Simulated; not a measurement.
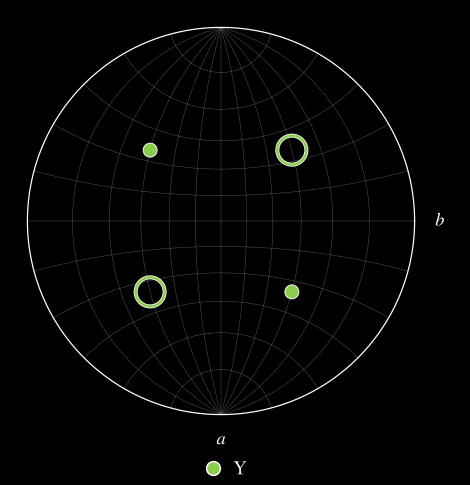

Directions from one phosphorus atom at (1/4, 1/4, 3/4) to its bonded neighbours, in stereographic projection down c (filled: above the plane of the page or in it, open: below). Crystal: YP, the input geometry of an electronic-structure calculation (not necessarily at equilibrium); the starting structure was generated, so it need not be a known form of this composition. All values are computed from the atomic coordinates in the standard setting (tolerance 0.002 Å).

Neighbours are counted up to 3.49 Å for Y.

```
Y P
1.0
     6.28979    0.00000    0.00000
     0.00000    6.28979    0.00000
     0.00000    0.00000    6.28979
Y P
4 4
Direct
  0.00000 0.00000 0.00000
  0.00000 0.50000 0.50000
  0.50000 0.00000 0.50000
  0.50000 0.50000 0.00000
  0.25000 0.25000 0.75000
  0.25000 0.75000 0.25000
  0.75000 0.25000 0.25000
  0.75000 0.75000 0.75000
```

### How many neighbours are there, and at what angles?

4: 4 Y at 2.72 Å. Angles between bonds: 109° (6×).

### What is the site's symmetry in the crystal?

Point group -43m (Td), order 24: three −4 axes, four threefold axes, six mirror planes. In F-43m, No. 216 this is Wyckoff position 4d.

Time and hardware: the HSE06 single point behind this (2 atoms in its input) took 5.9 s of wall time on 4 threads of Arm Neoverse V1. Launch command: `dft run input.yaml --threads 4 --pin off --max-ram 3686MiB --backend cpu --events-out ev --progress --plain --runs-dir out`. The host was shared, so the time is rough. The program was a development build.
